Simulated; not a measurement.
Geometry relaxation, with input and output: Mo₃Si (part 1 of 2)

The run: geometry relaxation of Mo₃Si (P4/mmm, 4 atoms in the cell). Method and program: DFT, PBE, plane waves, PAW, no spin polarisation.

The structure was made by a generator, so it may or may not be a known phase. Some settings of this run were made unusual or wrong on purpose. Figures and captions count atoms from 1; the log counts them from 0 in places.

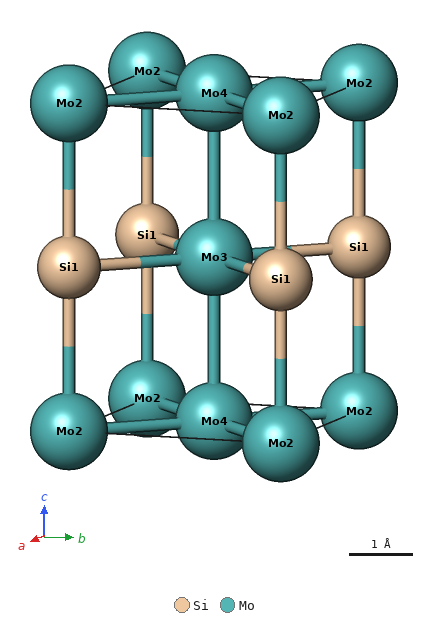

Figure 1. The input geometry (ball-and-stick view of the cell of the calculation, seen slightly off an axis; atoms are numbered from 1 in the order of the input). An atom can appear more than once, as a periodic image. Near neighbours in the periodic cell (some may lie outside the picture): Si has 6 Mo at 2.54 to 2.64 Å; Mo has 4 Mo at 2.54 Å and 2 Si at 2.64 Å; Mo has 2 Mo at 2.64 Å and 4 Si at 2.54 Å; Mo has 6 Mo at 2.54 to 2.64 Å.

What the run reported:

| quantity | value |
| --- | --- |
| outcome | converged |
| space group (tolerance 0.01 Å) | P4/mmm (123) |
| electrons treated | 46 |
| free energy | −15500.0301 eV |
| Fermi energy | 17.051 eV |
| gap on the k-point mesh | none (metallic) |
| pressure | 0.01 GPa |
| final volume | 68.27 Å³ |
| largest force (length of the vector) at the end | under 0.001 eV/Å |
| final cell | a = 3.581 Å, b = 3.581 Å, c = 5.324 Å, α = 90.00°, β = 90.00°, γ = 90.00° |
| hardware | 1 thread of Arm Neoverse V1, 24 GiB of memory available, shared host |
| wall time | 2.1 min |
| peak memory | 0.55 GiB |

What went wrong:

The input was spoiled on purpose: fixed occupations whatever the gap (`scf.occupations`). Fixed occupations are valid only where a gap stays open. The run converged all the same; its numbers are those of the faulty input and shouldn't be used. Notes on the run: filled and empty bands overlap.

The input:
```yaml
crystal:
  lattice:
    - [3.5875617196, 0.0, 0.0]
    - [0.0, 3.5875617196, 0.0]
    - [0.0, 0.0, 5.2733473424]
  atoms:
    - { symbol: Si, position: [0.0, 0.0, 0.5] }
    - { symbol: Mo, position: [0.0, 0.0, 0.0] }
    - { symbol: Mo, position: [0.5, 0.5, 0.5] }
    - { symbol: Mo, position: [0.5, 0.5, 0.0] }
basis:
  ecutwfc: 420
kpoints:
  mp_grid: { grid: [14, 14, 10] }
hamiltonian:
  xc: pbe
scf:
  occupations: { method: fixed }
  max_iter: 100
output:
  forces: true
  eigenvalues: true
  stress: true
relax:
  adjacent_minimum: "off"
  f_tol: 0.01
  max_steps: 80
  cell: { stress_tol: 0.05 }
```

Launched with:
```bash
dft run input.yaml --threads 1 --pin off --max-ram 2560MiB --backend cpu --events-out ev --progress --plain --runs-dir out
```

Log:
```
The last accepted step is kept in [file] (removed where the run ends without a failure and the disk answers)
Engine: dft, aarch64-unknown-linux-gnu
Pseudopotentials: kind: paw
Pseudopotential: Si, paw, valence charge 4, recommended cutoff 420 eV (normal), Si.paw
Pseudopotential: Mo, paw, valence charge 14, recommended cutoff 420 eV (normal), Mo.paw
Functional definition: PBE
  parameter kappa = 0.804
  parameter beta = 0.06672455060314922
  exchange = pbe_x(kappa = kappa, mu = beta*pi^2/3)
  correlation = pbe_c(beta = beta)
Crystal: 4 atoms, lattice volume = 67.871 Å³
Basis set: ecut = 420 eV, 1309 PW (Γ), exchange–correlation on 48×48×72 points (8 copies of the dense FFT grid, shifted against one another)
Bands: 28, of which v1, the nominal top of the filled ones, is band 23 counted from 1 (22 counted from 0)
Symmetry: 16 space group operations
Space group: P4/mmm (ITA 123), of the structure as read, at distance tolerance 4.1e-5 Å
k-points: 216 of 1960
Non-local potential: Si, projectors of the file, l = 0: 2, l = 1: 2, l = 2: 2
Non-local potential: Mo, projectors of the file, l = 0: 3, l = 1: 2, l = 2: 2, l = 3: 1
PAW form: soft (Blöchl's): semilocal exchange-correlation on the pseudo side does not see the compensation charge
PAW one-centre angular grid: Si, 110 points (default); XC on 64 Gauss nodes
PAW one-centre angular grid: Mo, 590 points (default); XC on 64 Gauss nodes
Initial density: superposition of atomic densities (neutral atoms: chi_scale 0, normalization atom), corrected by the library's trained network
Initial wavefunctions: pseudopotential atomic-orbital guess
Functional: x = pbe(κ = 0.804, μ = 0.2195149727645171), c = pbe(β = 0.06672455060314922)
SCF iter   1: F=—  HF=-15500.064847 eV  |F-HF|=—  |Δ(HF+E_count)|=         —  Δρ=1.51e-2  dr2=3.36e-1  ethr=1.77e-3  ⟨swp⟩=4.4  Hψ=21242  notcnv=0  defer=376
preconditioner: auto → Resta (q_TF=auto, 2.557 Å⁻¹)  ε∞=26.2  [insulator: Δε(μ)=0.000 eV  Ē_g=4.215 eV  n_scr=20 (ndim 8)  ℏωp=21.1 eV  f_vac=0.000  ε∞_Penn≈26.2]
SCF iter   2: F=—  HF=-15500.041178 eV  |F-HF|=—  |Δ(HF+E_count)|=   2.37e-2  Δρ=1.04e-2  dr2=1.77e-1  ethr=7.29e-4  ⟨swp⟩=2.0  Hψ=8276  notcnv=0  defer=615
SCF iter   3: F=—  HF=-15500.027484 eV  |F-HF|=—  |Δ(HF+E_count)|=   1.37e-2  Δρ=3.82e-3  dr2=1.14e-2  ethr=3.85e-4  ⟨swp⟩=2.0  Hψ=6933  notcnv=0  defer=580
SCF iter   4: F=—  HF=-15500.025221 eV  |F-HF|=—  |Δ(HF+E_count)|=   2.26e-3  Δρ=1.70e-3  dr2=4.50e-3  ethr=2.49e-5  ⟨swp⟩=2.0  Hψ=8405  notcnv=0  defer=647
SCF iter   5: F=—  HF=-15500.024958 eV  |F-HF|=—  |Δ(HF+E_count)|=   2.63e-4  Δρ=8.63e-4  dr2=6.50e-4  ethr=9.79e-6  ⟨swp⟩=2.0  Hψ=7814  notcnv=0  defer=630
SCF iter   6: F=—  HF=-15500.024900 eV  |F-HF|=—  |Δ(HF+E_count)|=   5.79e-5  Δρ=2.79e-4  dr2=6.82e-5  ethr=1.41e-6  ⟨swp⟩=2.0  Hψ=6977  notcnv=0  defer=279
SCF iter   7: F=—  HF=-15500.025064 eV  |F-HF|=—  |Δ(HF+E_count)|=   1.64e-4  Δρ=1.70e-4  dr2=2.95e-5  ethr=1.48e-7  ⟨swp⟩=1.8  Hψ=6578  notcnv=0  defer=231
SCF iter   8: F=—  HF=-15500.025063 eV  |F-HF|=—  |Δ(HF+E_count)|=   1.12e-6  Δρ=6.29e-5  dr2=3.60e-6  ethr=6.41e-8  ⟨swp⟩=1.0  Hψ=5838  notcnv=0  defer=231
SCF iter   9: F=—  HF=-15500.025063 eV  |F-HF|=—  |Δ(HF+E_count)|=   1.85e-7  Δρ=3.23e-5  dr2=9.76e-7  ethr=7.83e-9  ⟨swp⟩=1.0  Hψ=5833  notcnv=0  defer=231
SCF iter  10: F=—  HF=-15500.025063 eV  |F-HF|=—  |Δ(HF+E_count)|=   7.49e-8  Δρ=1.28e-5  dr2=1.60e-7  ethr=2.12e-9  ⟨swp⟩=1.1  Hψ=5855  notcnv=0  defer=231
SCF iter  11: F=—  HF=-15500.025063 eV  |F-HF|=—  |Δ(HF+E_count)|=   5.79e-8  Δρ=1.29e-4  dr2=1.62e-5  ethr=2.17e-10  ⟨swp⟩=8.2  Hψ=22415  notcnv=0  recentre
SCF iter  12: F=—  HF=-15500.025063 eV  |F-HF|=—  |Δ(HF+E_count)|=   6.09e-8  Δρ=1.08e-5  dr2=1.17e-7  ethr=3.48e-10  ⟨swp⟩=1.0  Hψ=5832  notcnv=0
SCF iter  13: F=—  HF=-15500.025063 eV  |F-HF|=—  |Δ(HF+E_count)|=   5.47e-9  Δρ=1.05e-5  dr2=1.07e-7  ethr=2.17e-10  ⟨swp⟩=2.0  Hψ=11887  notcnv=0
SCF iter  14: F=—  HF=-15500.025063 eV  |F-HF|=—  |Δ(HF+E_count)|=   1.04e-8  Δρ=1.27e-4  dr2=1.58e-5  ethr=2.17e-10  ⟨swp⟩=3.0  Hψ=13334  notcnv=0  recentre
SCF iter  15: F=-15500.025063 eV  HF=-15500.025063 eV  |F-HF|=8.42e-8  |Δ(HF+E_count)|=   1.17e-8  Δρ=9.93e-6  dr2=9.68e-8  ethr=2.17e-10  ⟨swp⟩=2.0  Hψ=17712  notcnv=0
SCF 1 converged in 15 iterations: F = -15500.025063 eV  dr2 = 9.68e-8
  greatest PAW one-centre occupation: 0.998 electrons in one spin orbital (limit 2), on the Mo atom at site 3 (counted from 0), in its partial waves of l = 0
relax step   1: F+E_penalty+E_count = -15500.02506268 eV  Δ(F+E_penalty+E_count) = +0.000e0 eV  max|allowed force component| = 6.548e-29 eV/Å  Δτ_max = 0.0000 Å  P = +0.816 GPa  Ω = 67.871 Å³  (15 SCF iters, dr2 threshold 1.00e-7 eV, accepted)
Crystal: 4 atoms, lattice volume = 68.575 Å³
Initial density: handed on by an earlier stage of this run
Initial wavefunctions: those handed on with the density
iter 1 solved again at ethr=4.56e-6 eV; its pass at ethr=3.10e-3 eV (dr2=2.10e-3 eV) is discarded
SCF iter   1: F=—  HF=-15500.029529 eV  |F-HF|=—  |Δ(HF+E_count)|=         —  Δρ=1.47e-3  dr2=1.96e-3  ethr=4.56e-6  ⟨swp⟩=2.2  Hψ=31096  notcnv=0  defer=635
preconditioner: auto → Resta (q_TF=auto, 2.553 Å⁻¹)  ε∞=26.6  [insulator: Δε(μ)=0.005 eV  Ē_g=4.157 eV  n_scr=20 (ndim 8)  ℏωp=21.0 eV  f_vac=0.000  ε∞_Penn≈26.6]
SCF iter   2: F=—  HF=-15500.029162 eV  |F-HF|=—  |Δ(HF+E_count)|=   3.67e-4  Δρ=8.32e-4  dr2=5.75e-4  ethr=4.27e-6  ⟨swp⟩=1.4  Hψ=5964  notcnv=0  defer=348
SCF iter   3: F=—  HF=-15500.029103 eV  |F-HF|=—  |Δ(HF+E_count)|=   5.94e-5  Δρ=7.77e-4  dr2=1.01e-3  ethr=1.25e-6  ⟨swp⟩=2.1  Hψ=8307  notcnv=0  defer=348
SCF iter   4: F=—  HF=-15500.029010 eV  |F-HF|=—  |Δ(HF+E_count)|=   9.29e-5  Δρ=1.62e-4  dr2=3.80e-5  ethr=1.25e-6  ⟨swp⟩=2.0  Hψ=7543  notcnv=0  defer=259
SCF iter   5: F=—  HF=-15500.029189 eV  |F-HF|=—  |Δ(HF+E_count)|=   1.80e-4  Δρ=1.54e-4  dr2=3.23e-5  ethr=8.27e-8  ⟨swp⟩=1.9  Hψ=6754  notcnv=0  defer=255
SCF iter   6: F=—  HF=-15500.029188 eV  |F-HF|=—  |Δ(HF+E_count)|=   1.73e-6  Δρ=9.53e-5  dr2=1.02e-5  ethr=7.03e-8  ⟨swp⟩=1.0  Hψ=5842  notcnv=0  defer=255
SCF iter   7: F=—  HF=-15500.029187 eV  |F-HF|=—  |Δ(HF+E_count)|=   7.62e-7  Δρ=3.26e-5  dr2=1.35e-6  ethr=2.22e-8  ⟨swp⟩=1.2  Hψ=5895  notcnv=0  defer=255
SCF iter   8: F=-15500.029187 eV  HF=-15500.029187 eV  |F-HF|=7.58e-8  |Δ(HF+E_count)|=   9.04e-8  Δρ=7.81e-6  dr2=8.86e-8  ethr=8.70e-10  ⟨swp⟩=8.3  Hψ=29018  notcnv=0
SCF 2 converged in 8 iterations: F = -15500.029187 eV  dr2 = 8.86e-8
relax step   2: F+E_penalty+E_count = -15500.02918676 eV  Δ(F+E_penalty+E_count) = -4.124e-3 eV  max|allowed force component| = 6.311e-30 eV/Å  Δτ_max = 0.0000 Å  P = -0.759 GPa  Ω = 68.575 Å³  energy of the carried Pulay correction = -1.514e-4 eV  (8 SCF iters, dr2 threshold 4.00e-7 eV, accepted)
Crystal: 4 atoms, lattice volume = 68.308 Å³
iter 1 solved again at ethr=7.72e-8 eV; its pass at ethr=3.10e-3 eV (dr2=3.55e-5 eV) is discarded
SCF iter   1: F=—  HF=-15500.029805 eV  |F-HF|=—  |Δ(HF+E_count)|=         —  Δρ=1.94e-4  dr2=3.19e-5  ethr=7.72e-8  ⟨swp⟩=2.1  Hψ=26186  notcnv=0  defer=399
preconditioner: auto → Resta (q_TF=auto, 2.554 Å⁻¹)  ε∞=26.5  [insulator: Δε(μ)=0.000 eV  Ē_g=4.174 eV  n_scr=20 (ndim 8)  ℏωp=21.1 eV  f_vac=0.000  ε∞_Penn≈26.5]
SCF iter   2: F=—  HF=-15500.029976 eV  |F-HF|=—  |Δ(HF+E_count)|=   1.71e-4  Δρ=1.11e-4  dr2=1.43e-5  ethr=6.93e-8  ⟨swp⟩=2.0  Hψ=7843  notcnv=0  defer=397
SCF iter   3: F=—  HF=-15500.029975 eV  |F-HF|=—  |Δ(HF+E_count)|=   5.35e-7  Δρ=8.52e-5  dr2=7.63e-6  ethr=3.12e-8  ⟨swp⟩=2.1  Hψ=7374  notcnv=0  defer=402
SCF iter   4: F=—  HF=-15500.029974 eV  |F-HF|=—  |Δ(HF+E_count)|=   7.41e-7  Δρ=1.96e-5  dr2=4.27e-7  ethr=1.66e-8  ⟨swp⟩=2.0  Hψ=7597  notcnv=0  defer=417
SCF iter   5: F=-15500.029974 eV  HF=-15500.029974 eV  |F-HF|=3.22e-7  |Δ(HF+E_count)|=   2.57e-8  Δρ=1.52e-5  dr2=3.58e-7  ethr=8.70e-10  ⟨swp⟩=8.2  Hψ=27652  notcnv=0
SCF 3 converged in 5 iterations: F = -15500.029974 eV  dr2 = 3.58e-7
relax step   3: F+E_penalty+E_count = -15500.02997413 eV  Δ(F+E_penalty+E_count) = -7.874e-4 eV  max|allowed force component| = 1.834e-29 eV/Å  Δτ_max = 0.0000 Å  P = -0.102 GPa  Ω = 68.308 Å³  energy of the carried Pulay correction = -9.187e-5 eV  (5 SCF iters, dr2 threshold 4.00e-7 eV, accepted)
Crystal: 4 atoms, lattice volume = 68.268 Å³
Basis set: ecut = 420 eV, 1293 PW (Γ), exchange–correlation on 48×48×72 points (8 copies of the dense FFT grid, shifted against one another)
iter 1 solved again at ethr=1.38e-8 eV; its pass at ethr=3.10e-3 eV (dr2=6.36e-6 eV) is discarded
SCF iter   1: F=—  HF=-15500.029840 eV  |F-HF|=—  |Δ(HF+E_count)|=         —  Δρ=9.95e-5  dr2=9.14e-6  ethr=1.38e-8  ⟨swp⟩=3.1  Hψ=28110  notcnv=0  defer=227
preconditioner: auto → Resta (q_TF=auto, 2.555 Å⁻¹)  ε∞=26.5  [insulator: Δε(μ)=0.000 eV  Ē_g=4.177 eV  n_scr=20 (ndim 8)  ℏωp=21.1 eV  f_vac=0.000  ε∞_Penn≈26.5]
SCF iter   2: F=—  HF=-15500.030014 eV  |F-HF|=—  |Δ(HF+E_count)|=   1.74e-4  Δρ=6.15e-5  dr2=4.66e-6  ethr=1.38e-8  ⟨swp⟩=2.0  Hψ=7199  notcnv=0  defer=227
SCF iter   3: F=—  HF=-15500.030014 eV  |F-HF|=—  |Δ(HF+E_count)|=   5.22e-7  Δρ=4.36e-5  dr2=2.18e-6  ethr=1.01e-8  ⟨swp⟩=2.0  Hψ=7198  notcnv=0  defer=227
SCF iter   4: F=—  HF=-15500.030013 eV  |F-HF|=—  |Δ(HF+E_count)|=   3.67e-7  Δρ=1.65e-5  dr2=3.57e-7  ethr=4.75e-9  ⟨swp⟩=2.0  Hψ=7993  notcnv=0  defer=227
SCF iter   5: F=-15500.030013 eV  HF=-15500.030013 eV  |F-HF|=1.20e-8  |Δ(HF+E_count)|=   3.45e-8  Δρ=5.57e-6  dr2=2.18e-8  ethr=1.00e-12  ⟨swp⟩=5.2  Hψ=46759  notcnv=0
SCF 4 converged in 5 iterations: F = -15500.030013 eV  dr2 = 2.18e-8
relax step   4: F+E_penalty+E_count = -15500.03001316 eV  Δ(F+E_penalty+E_count) = -3.903e-5 eV  max|allowed force component| = 6.705e-30 eV/Å  Δτ_max = 0.0000 Å  P = +0.012 GPa  Ω = 68.268 Å³  energy of the carried Pulay correction = -8.263e-5 eV  (5 SCF iters, dr2 threshold 6.90e-8 eV, accepted)
Initial wavefunctions: pseudopotential atomic-orbital guess (no wavefunctions were taken with the density)
iter 1 solved again at ethr=3.66e-8 eV; its pass at ethr=3.10e-3 eV (dr2=1.68e-5 eV) is discarded
```
